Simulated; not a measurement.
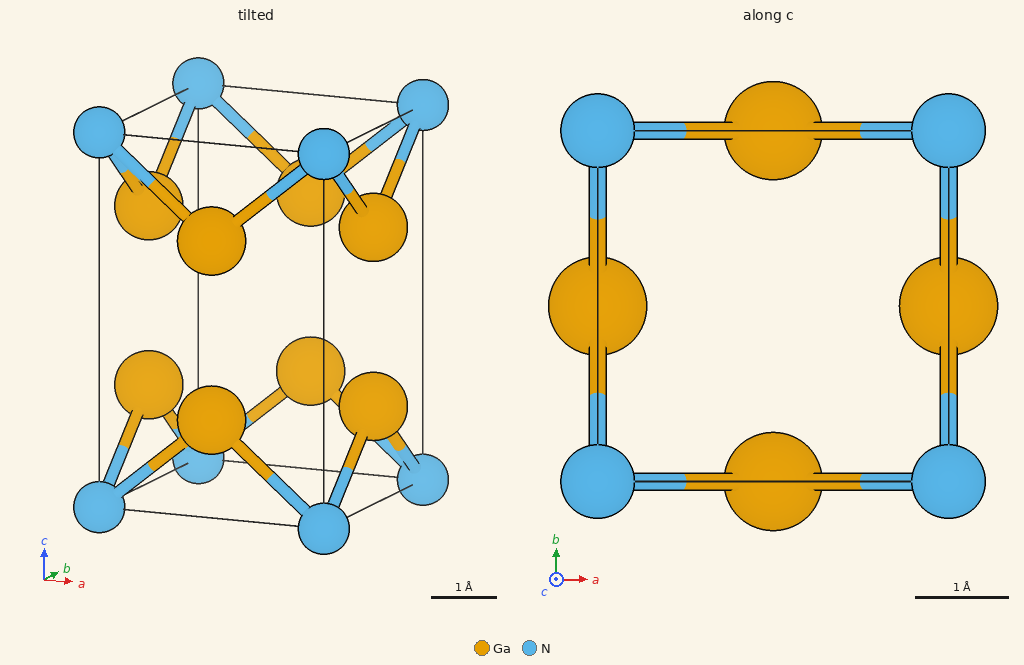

Shown here is a ball-and-stick view of the crystal, taken slightly off an axis and along the c axis. Atoms at the boundary of the conventional unit cell (the box) are drawn once for each face, edge or corner they touch. Cell: a = 3.78 Å, b = 3.78 Å, c = 5.92 Å, α = 90.00°, β = 90.00°, γ = 90.00°.

The model was built from a structure type filled with these elements by a generator (whether the compound takes this form wasn't checked). Earlier steps of the study may have refined or changed the cell and positions. It was run through an electronic-structure code as a DFT input.

Give a description of the structure.

The compound is Ga4N. The lattice is primitive tetragonal and the space group P4/mmm (No. 123). Cell content 4 Ga, 1 N; Z = 1. The coordination shell of Ga holds two N in a bent arrangement at about 2.4 Å. N is coordinated by eight Ga in a distorted cubic arrangement at about 2.4 Å. Some metal-metal contacts may not be counted. The contacts within bonding distance build Ga4N layers parallel to (001).

The numbers come from an electronic-structure code, DFT PBE, scalar-relativistic, plane waves, PAW, using plane waves up to 420 eV, a 10×10×6 sampling of the Brillouin zone, Gaussian smearing of 0.1 eV, no spin polarisation.

Is the electronic structure metallic or gapped?

No gap: in this calculation bands cross the Fermi level.

What net charge does each kind of atom have (Bader)?

Ga +0.31 e; N -1.25 e.

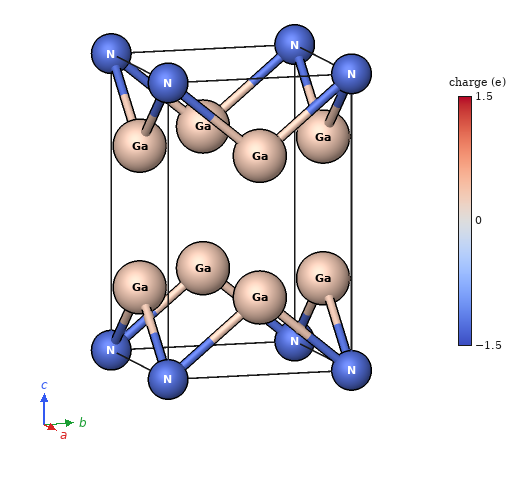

The atoms coloured by those charges. The run's cell of 5 atoms is drawn.

Do the forces and the stress vanish for this geometry?

Yes. All forces vanish to within 0.01 eV/Å. The pressure is 0.0 GPa, close to zero.

The PBE single point behind this (5 atoms in its input) took 69 s of wall time on one thread of Arm Neoverse V1, with a peak memory of 0.54 GiB. Launch command: `dft run input.yaml --threads 1 --pin off --max-ram 2048MiB --backend cpu --events-out ev --progress --plain --runs-dir out`. The host was shared, and the program was a development build.
